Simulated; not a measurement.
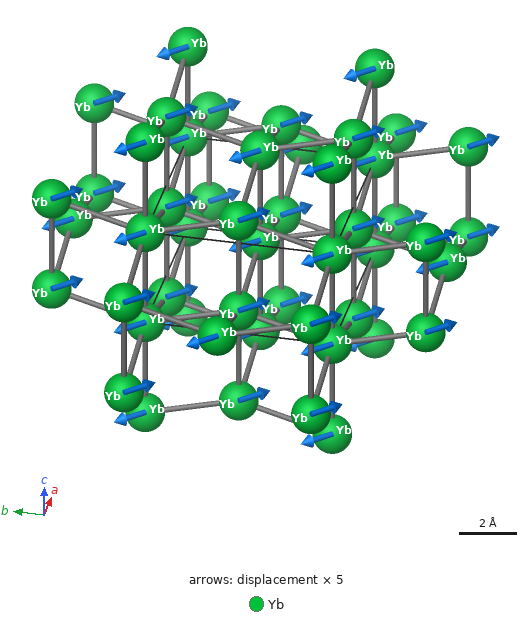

A relaxation of a crystal of Yb (a generated structure, set up in I4_1/amd). The starting structure is drawn; blue arrows show the displacements (the part carried along by the change of the cell is left out), magnified 5 times.

Style: ball-and-stick. Shown: the conventional cell (2 times the calculation's cell), from a free direction. Lengths and directions refer to the drawn axes.

Phase: beta-Sn type.

Theory: DFT, PBE, plane waves (420 eV) with PAW, scalar-relativistic.

Input
```yaml
crystal:
  lattice:
    - [-3.4112000727, 3.4112000727, 1.8625152397]
    - [3.4112000727, -3.4112000727, 1.8625152397]
    - [3.4112000727, 3.4112000727, -1.8625152397]
  atoms:
    - { symbol: Yb, position: [0.0, 0.0, 0.0] }
    - { symbol: Yb, position: [0.75, 0.25, 0.5] }
hamiltonian:
  xc: pbe
  pseudopotentials:
    kind: paw
    paw:
      Yb: "pseudopotentials/Yb.paw"
basis:
  ecutwfc: 420
  fft_grid_basis: typed
kpoints:
  mp_grid: { grid: [10, 10, 7], shift: [0, 0, 0] }
magnetization:
  spin_polarized: false
scf:
  occupations: { method: fermi_dirac, width: 0.1 }
relax:
  max_steps: 60
  f_tol: 0.01
  cell: {}
```

Command:
```bash
dft run input.yaml --threads 1 --pin off --max-ram 3584MiB --backend cpu --events-out ev --progress --plain --runs-dir out
```

Question: What happened in the run?

Answer: The largest moves relative to the cell, 0.27 Å, are those of Yb1 and Yb2. Yb1 goes along [−1 1 0]. Cell: a = b 6.822 → 7.081 Å (+3.8 %), c 3.725 → 3.682 Å (−1.2 %), α 90.0° → 74.9°, β 90.0° → 74.9°, γ 90.0° → 53.6°. Volume −18.0 %. Among the contacts that change: Yb1–Yb1 5.171 → 3.684 Å, Yb1–Yb2 4.409 → 3.696 Å, Yb1–Yb2 (another image) 3.536 → 3.696 Å, Yb1–Yb1 (another image) 3.725 → 3.682 Å. New near contacts form: Yb1–Yb1 (5.17 → 3.68 Å), Yb2–Yb2 (5.17 → 3.68 Å). Bond angles that change, for instance: Yb2–Yb1–Yb2 94.0° → 146.6°, Yb2–Yb1–Yb2 94.0° → 59.8°, Yb2–Yb1–Yb2 94.0° → 109.7°. The space group (tolerance 0.01 Å) goes from I4_1/amd (No. 141) to P6_3/mmc (No. 194). The energy falls by 0.747 eV per cell of the calculation in 19 accepted moves (22 points after the start). Largest force component: 0.00021 eV/Å at the start, 0.0011 eV/Å at the end. Pressure: −1.73 GPa at the start and −0.01 GPa at the end. The line search rejected the trial step at point 14 of the run, counted from 0. The SCF was repeated twice at an unchanged geometry on a basis and grid sized afresh for the cell, which shifted the energy by 37.0 meV per cell of the calculation at most. Cost: 14 min on 1 thread of Intel(R) Xeon(R) Platinum 8259CL CPU @ 2.50GHz (Skylake/Cascade Lake) (shared host), peak memory 0.84 GiB.

Limits of the set-up: 4f states are treated without a Hubbard U.
